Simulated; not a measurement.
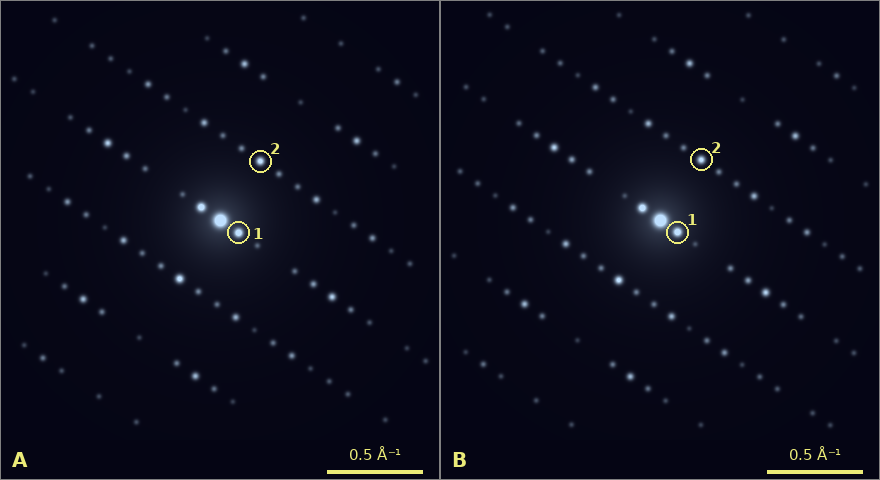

Kinematic electron diffraction patterns (120 kV, B = 0.5 Å², same scale) along [1-10] of the run's own cell, for the start and the end of one relaxation of Al6Ru with DFT PBE, scalar-relativistic, plane waves, PAW. k mesh 12×6×6. The start is a generated model structure, and the relaxation ends in the nearest stationary point of its symmetry, not necessarily the ground state. Spot 1 is 0 0 -1 and spot 2 is 1 1 0 in both.

Start structure:

```
Al Ru
1.0
     2.96767    0.00000    0.00000
     0.00000    5.96316    0.00000
     0.00000    0.00000    8.35721
Al Ru
6 1
Cartesian
  0.0000 1.3085 2.8407
  0.0000 4.6546 2.8407
  0.0000 1.3085 5.5165
  0.0000 4.6546 5.5165
  1.4838 2.9816 1.2836
  1.4838 2.9816 7.0737
  1.4838 2.9816 4.1786
```

> Which pattern belongs to the start structure, and which to the relaxed one?

A is the start: its cell gives d(1) = 8.357 Å, d(2) = 2.657 Å and an angle of 90.0°. B is the relaxed structure, with d(1) = 8.864 Å (+6.1 %), d(2) = 2.597 Å (-2.2 %) and 90.0°.

> What did the relaxation do to the structure and the energy?

The volume changed by +1.5 % to 21.44 Å³ an atom; with the mean shift removed, the atoms moved by up to 0.05 Å relative to the cell; the space group stayed Pmmm (No. 47); the free energy fell by 11 meV an atom. Relaxed cell: a = 2.900 Å, b = 5.837 Å, c = 8.864 Å, α = 90.00°, β = 90.00°, γ = 90.00°.

Run time: the PBE cell relaxation behind this (7 atoms in its input) took 1.8 min on one thread of Intel Xeon 6975P-C (Granite Rapids), with a peak memory of 0.64 GiB. Launch command: `dft run input.yaml --threads 1 --pin off --max-ram 2560MiB --backend cpu --events-out ev --progress --plain --runs-dir out`. The host was shared with other jobs. The program was a development build.
